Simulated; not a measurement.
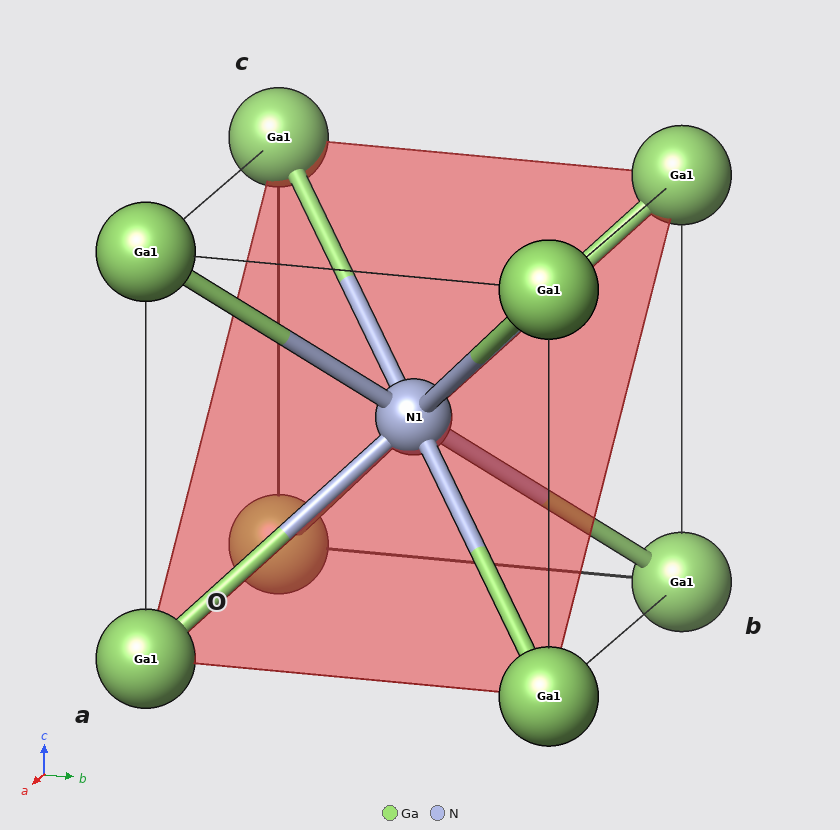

The shaded plane is a symmetry element of the crystal. Crystal: GaN, the input geometry of an electronic-structure calculation (not necessarily at equilibrium); the starting structure was generated, so it need not be a known form of this composition. All values are computed from the atomic coordinates in the standard setting (tolerance 0.002 Å).

a = 2.696 Å, b = 2.696 Å, c = 2.696 Å, α = 90.00°, β = 90.00°, γ = 90.00°.

| atom | x | y | z |
| --- | --- | --- | --- |
| Ga1 | 0.0000 | 0.0000 | 0.0000 |
| N1 | 0.5000 | 0.5000 | 0.5000 |

Is it a mirror or a glide plane, and what is the operation?

Answer. It is a mirror plane, parallel to (1 0 1), through (1/2, 1/2, 1/2): x, y, z → −z+1, y, −x+1.

Onto which atom does it carry each atom (up to whole multiples of a, b and c)?

Answer. Ga1 → Ga1, N1 → N1.

The r2SCAN single point behind this (2 atoms in its input) needed 1 s on 4 threads of Arm Neoverse N1, with a peak memory of 0.31 GiB. The host was shared, so the time is rough. The program was a development build.
